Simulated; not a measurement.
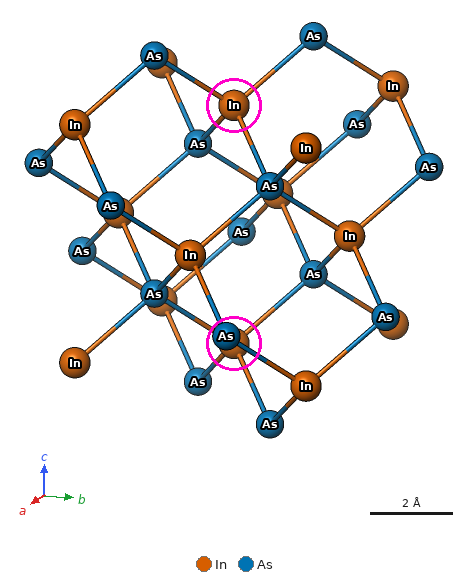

Perfect InAs. Style: ball-and-stick. Shown: the atoms within 5.4 Å of one point, slightly off an axis.

The calculation used an electronic-structure code, DFT, PBEsol, PAW, plane waves. Set-up: plane-wave cutoff 420 eV; k-point mesh 1 × 1 × 1; mesh shifted by (0.25, 0.25, 0.25); no spin polarisation. Fermi-Dirac smearing of 0.01 eV. The axes drawn are those of the host's conventional cell.

Two indium atoms are replaced by niobium, the two sites 6.1 Å apart at the ringed places, in charge state 0. The supercell has 64 sites, and the atoms are relaxed at the host's cell.

**Predict the relaxed surroundings of the defect.**

One site: in the host the In atom has 4 As at 2.64 Å; the Nb atom ends with 4 As at 2.49 to 2.51 Å. The other site: in the host the In atom has 4 As at 2.64 Å; the Nb atom ends with 4 As at 2.49 to 2.51 Å. Of the host's atoms, an arsenic atom moves furthest from its site, by 0.16 Å.

The relaxed defect, seen from the same direction:

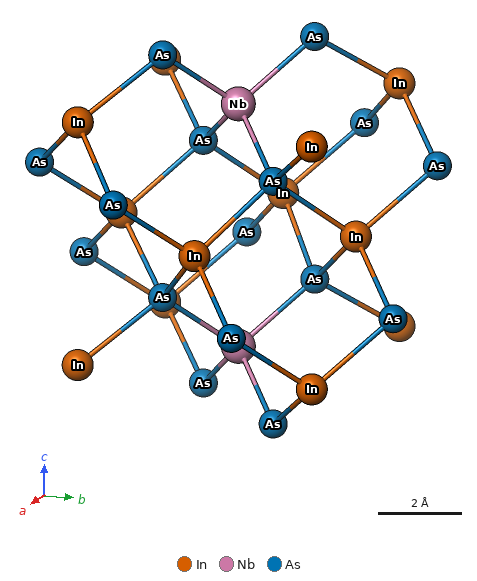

Cost: the PBEsol relaxation behind this (64 atoms in its input) needed 5.7 s of wall time on one NVIDIA GB200 GPU, with 8 threads of Arm Neoverse V2. The machine was shared, and the program was a development build.
